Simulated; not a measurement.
```
Eu O
1.0
     5.06127    0.00000    0.00000
     0.00000    5.06127    0.00000
     0.00000    0.00000    5.06127
Eu O
4 4
Direct
  0.50000 0.00000 0.00000
  0.00000 0.50000 0.00000
  0.00000 0.00000 0.50000
  0.50000 0.50000 0.50000
  0.00000 0.00000 0.00000
  0.50000 0.50000 0.00000
  0.50000 0.00000 0.50000
  0.00000 0.50000 0.50000
```

Space group Fm-3m; a generated structure, not necessarily the stable one; built by placing these elements on a known structure type; no Hubbard U on the f states and no spin–orbit coupling; spin-polarised.

These are results of an electronic-structure code, DFT PBE, scalar-relativistic, plane waves, PAW, not measurements.

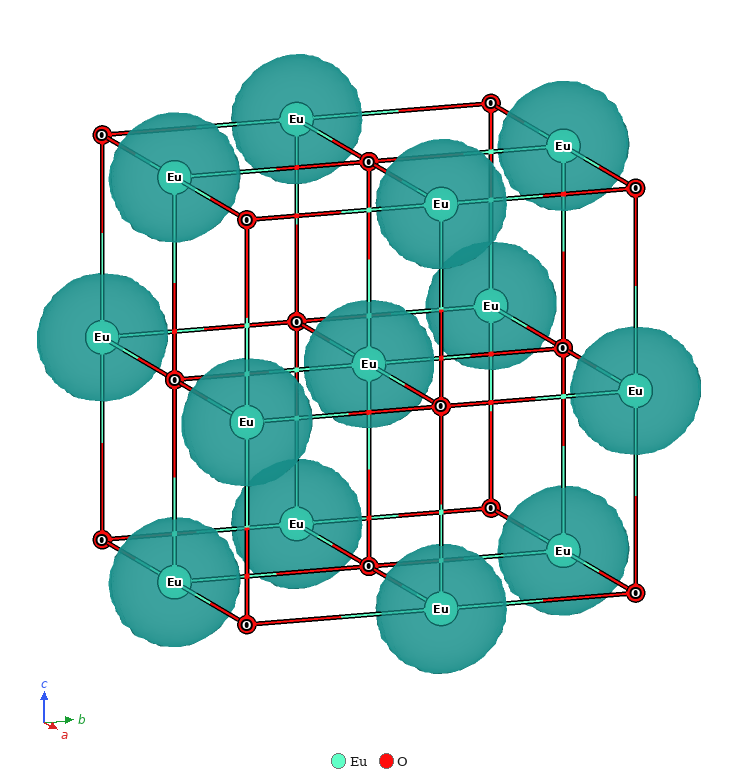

EuO. Isosurface of the spin density (up minus down) at +0.5 e/Å³ (teal), seen slightly off an axis. Sticks mark near contacts.

Question: Where is the spin, and how is it ordered?

Answer: The largest spin moments sit on Eu: +6.6 μB (×4) in one cell of 8 atoms, with smaller moments on other sites: O (up to −0.08 μB): parallel main moments, as the calculation's own cell holds one site of this kind. The cell of the calculation (2 atoms) carries 6.9 μB of net spin moment.

Run time: the PBE cell relaxation behind this (2 atoms in its input) took 4.8 s of wall time on 8 threads of Arm Neoverse V2, with a peak memory of 0.39 GiB. Command: `dft run input.yaml --threads 8 --pin off --max-ram 14336MiB --backend cpu --events-out ev --progress --plain --runs-dir out`. The host was shared, so the time is rough. The program was a development build.
